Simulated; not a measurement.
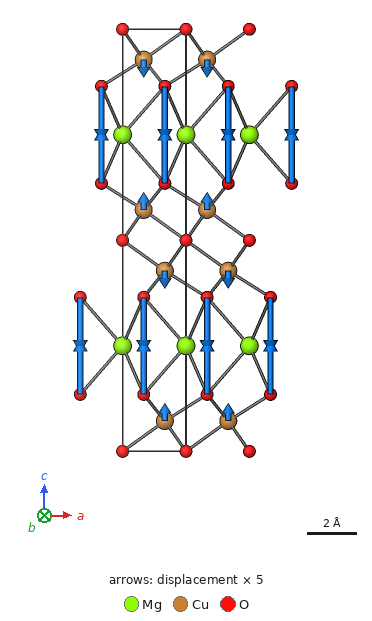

This is a relaxation of crystalline MgCu₂O₃ (built on the MAX phase (312) type) (coarse preliminary run). The starting structure is drawn; blue arrows show the displacements (the part carried along by the change of the cell is left out), 5 times their true length.

The picture is a ball-and-stick view of the cell of the calculation, repeated 2 × 1 × 1 with one cell outlined, seen along the b axis.

Case: MAX phase (312) type (P6_3/mmc, No. 194).

Method: DFT PBE, scalar-relativistic, plane waves, PAW. Settings: plane-wave cutoff 420 eV; k-point mesh 6 × 6 × 1; occupations gaussian; smearing width 0.1 eV; collinear spin; cell and atoms relaxed; force threshold 0.04 eV/Å; at most 70 steps.

**Which element moves most?**

Oxygen: up to 0.46 Å, against 0.15 Å for copper.

**What did the optimiser do to the structure, and how much energy did it gain?**

Over 7 accepted moves (9 points after the start) the energy falls by 5.388 eV per cell of the calculation. Largest force component: 1.6 eV/Å at the start, 0.0013 eV/Å at the end. The pressure goes from −7.63 to −0.01 GPa. At 2 points the geometry stayed and the basis and grid were re-selected for the new cell (energy shift of 32.2 meV per cell of the calculation at most each time). The largest moves relative to the cell, 0.46 Å, are those of O atoms. By element the largest moves are O 0.46 Å, Cu 0.15 Å. Mg stays in place. The volume changes by −14.4 %, with a = b 3.014 → 2.998 Å (−0.5 %), c 17.378 → 15.038 Å (−13.5 %). Among the contacts that change: Mg–O 2.650 → 2.147 Å, Cu–O 2.056 → 2.139 Å, Cu–O 2.143 → 2.125 Å. Among the angles between lasting bonds that change: O–Cu–O 94.3° → 89.0°, Cu–O–Cu 94.3° → 89.0°, O–Cu–O 176.5° → 179.5°. The space group stays P6_3/mmc (No. 194). The program noted that the starting moments weren't kept. The run may lie on a higher electronic state than the lowest, so the end point isn't shown to be the ground-state structure.

Timing: the PBE cell relaxation behind this (12 atoms in its input) took 5.7 min on one thread of AMD EPYC (Zen 3), with a peak memory of 0.56 GiB. Launch command: `dft run input.yaml --threads 1 --pin off --max-ram 2560MiB --backend cpu --events-out ev --progress --plain --runs-dir out`. The host was shared, and the program was a development build.
